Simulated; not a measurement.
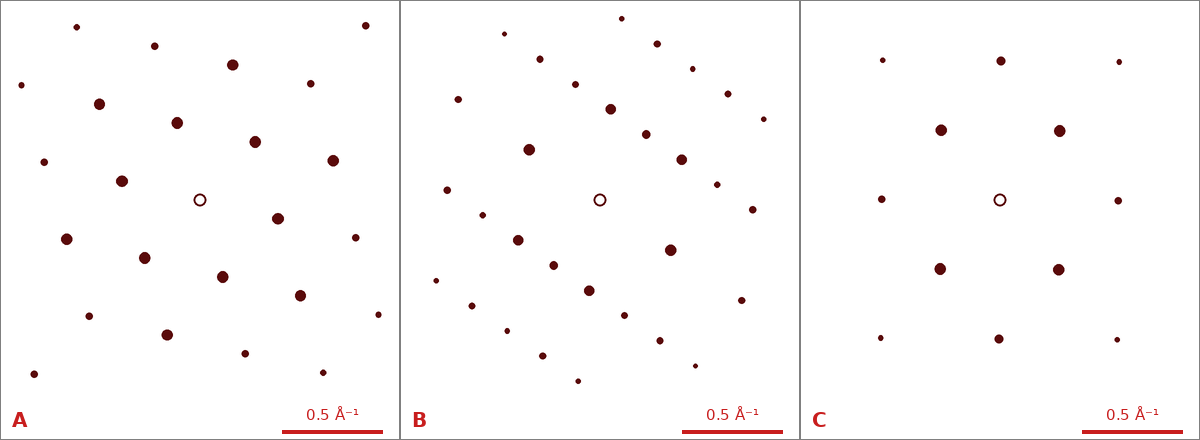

Simulated selected-area electron diffraction patterns (200 kV, kinematic approximation, thin crystal, B = 0.5 Å² for all atoms).

All three come from Al, space group P6_3/mmc (No. 194), a = 2.88 Å, c = 4.60 Å (hexagonal axes). Structure: the geometry relaxed at fixed volume with the program, DFT HSE06, scalar-relativistic, plane waves, PAW; the starting structure was generated, so it need not be a known form of this composition.

Q: Assign the zone axes [001], [100], [211] to A, B and C.

A: A is [001]: hexagonal net of 1 -1 0 at d = 2.49 Å and 1 0 0 at d = 2.49 Å, at 60.0°. B is [100]: rectangular net of 0 0 1 (itself extinct) at d = 4.60 Å and 0 1 0 at d = 2.49 Å, at 90.0°. C is [211]: centred rectangular net of 0 1 -1 at d = 2.19 Å and -1 1 1 at d = 2.19 Å, at 80.8°.

The HSE06 fixed-volume relaxation behind this (2 atoms in its input) took 42 s of wall time on 4 threads (processor not recorded). The program was a development build.
